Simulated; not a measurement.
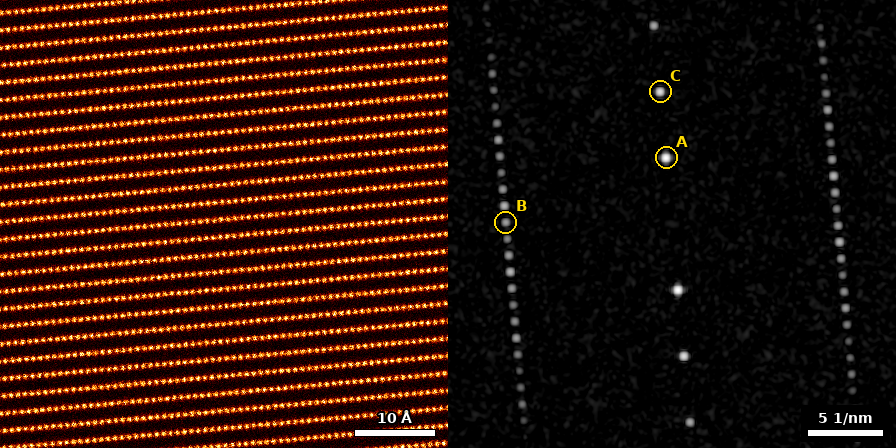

HAADF-like image of a crystal. The image is simulated as a sum over atoms of Z^1.7, blurred by a 0.54 Å probe (no channelling). The probe carries 25 % of its weight in a tail 2.5 times as wide. Shot noise was added.

The right panel is the modulus of the image's Fourier transform on a logarithmic scale.

Which lattice spacings do the marked spots stand for, and what angle do A and B enclose?

Answer. A: 2.2 Å, B: 0.9 Å, C: 1.1 Å; A and B enclose about 84°.

The crystal is Ir (P6_3/mmc, No. 194) along [310]; the spots are (0 0 -4), (-1 3 -1) and (0 0 -8). Model: the geometry relaxed with DFT r2SCAN, scalar-relativistic, plane waves, PAW; the starting structure was generated, so it need not be a known form of this composition.

Time and hardware: the r2SCAN cell relaxation behind this (4 atoms in its input) needed 2 min (wall time) on one thread (processor not recorded). The program was a development build.
